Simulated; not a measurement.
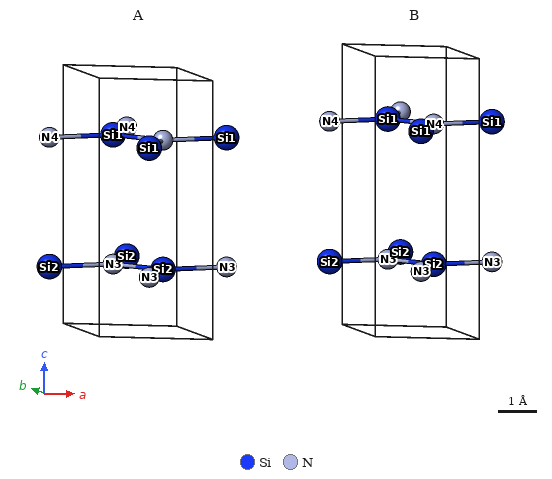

Two geometries of crystalline SiN (a generated structure, set up in P6_3/mmc) (coarse preliminary run), drawn at one scale. One is the start of a relaxation, the other its converged end. Style: ball-and-stick. Shown: the cell of the calculation, slightly off an axis.

Computed with DFT PBE, scalar-relativistic, plane waves, PAW. Set-up: plane-wave cutoff 420 eV; k-point mesh 6 × 6 × 4; occupations gaussian; smearing width 0.1 eV; no spin polarisation; cell and atoms relaxed; force threshold 0.04 eV/Å; at most 70 steps.

Q: Which of the two is the end point?

A: Structure A is the relaxed one. No atom moves by more than 0.005 Å relative to the cell. Cell: a = b 2.805 → 3.059 Å (+9.1 %), c 7.450 → 6.869 Å (−7.8 %). Volume +9.7 %. Near-neighbour distances that change, for instance: Si1–N4 1.619 → 1.766 Å. The space group stays P6_3/mmc (No. 194). Over 5 accepted moves (7 points after the start) the energy falls by 394 meV per atom. All forces vanish by symmetry, so only the cell relaxes. Pressure: 41.63 GPa at the start and 0.04 GPa at the end. At 2 points the geometry stayed and the basis and grid were re-selected for the new cell (energy shift of 7.6 meV per atom at most each time).

Limits of the set-up: the k-point mesh may be coarse for a cell with partly filled bands.

The PBE cell relaxation behind this (4 atoms in its input) needed 8.3 s on one thread of Arm Neoverse V2, with a peak memory of 0.3 GiB. The command was `dft run input.yaml --threads 1 --pin off --max-ram 2048MiB --backend cpu --events-out ev --progress --plain --runs-dir out`. The host was shared with other jobs. The program was a development build.
